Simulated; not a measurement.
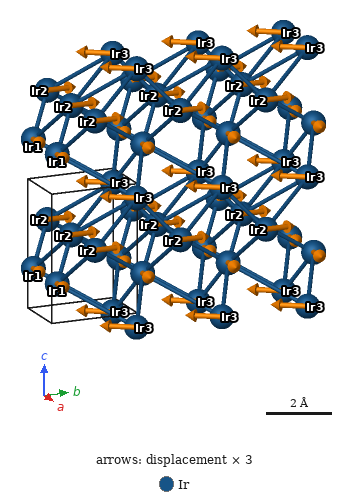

A relaxation of a crystal of Ir (built on the trigonal selenium_152 type) (coarse preliminary run). The starting structure is drawn; orange arrows show the displacements (the part carried along by the change of the cell is left out), 3 times their true length.

A ball-and-stick model of the cell of the calculation, repeated 2 × 3 × 2 with one cell outlined, seen slightly off an axis.

Case: trigonal selenium type (P3_121, No. 152).

Level of theory: DFT PBE, scalar-relativistic, plane waves, PAW.

Input
```yaml
crystal:
  lattice:
    - [3.5455382034, 0.0, 0.0]
    - [-1.7727691017, 3.0705261543, 0.0]
    - [0.0, 0.0, 4.0225317782]
  atoms:
    - { symbol: Ir, position: [0.2254, 0.0, 0.3333333333] }
    - { symbol: Ir, position: [0.0, 0.2254, 0.6666666667] }
    - { symbol: Ir, position: [0.7746, 0.7746, 0.0] }
basis:
  ecutwfc: 420
kpoints:
  mp_grid: { grid: [6, 6, 4] }
hamiltonian:
  xc: pbe
scf:
  occupations: { method: gaussian, width: 0.1 }
  lower_state_search: "off"
output:
  forces: true
  stress: true
  eigenvalues: true
relax:
  adjacent_minimum: "off"
  f_tol: 0.04
  max_steps: 70
  cell: { stress_tol: 0.4 }
```

What happened in the run?

Answer. The largest moves relative to the cell, 0.40 Å, are those of Ir1, Ir2 and Ir3. Ir3 goes along [−1 −1 0]. Cell: a = b 3.546 → 3.718 Å (+4.9 %), c 4.023 → 4.242 Å (+5.5 %). Volume +16.0 %. Among the contacts that change: Ir1–Ir2 1.927 → 2.570 Å, Ir1–Ir2 (another image) 2.790 → 2.571 Å. Among the angles between lasting bonds that change: Ir2–Ir1–Ir3 156.3° → 180.0°, Ir2–Ir1–Ir3 65.5° → 87.3°, Ir2–Ir1–Ir3 161.2° → 180.0°. The space group (tolerance 0.01 Å) goes from P3_121 (No. 152) to R-3m (No. 166). The energy falls by 12.439 eV per cell of the calculation in 5 accepted moves (7 points after the start). Largest force component: 29 eV/Å at the start, 0.002 eV/Å at the end. Pressure: 192.51 GPa at the start and 0.07 GPa at the end. The line search rejected the trial step at point 4 of the run, counted from 0. The SCF was repeated once at an unchanged geometry on a basis and grid sized afresh for the cell, which shifted the energy by 2.9 meV per cell of the calculation at most.

Limits of the set-up: the k-point mesh may be coarse for a cell with partly filled bands.

Run time: the PBE cell relaxation behind this (3 atoms in its input) took 31 s of wall time on one thread (processor not recorded). The program was a development build.
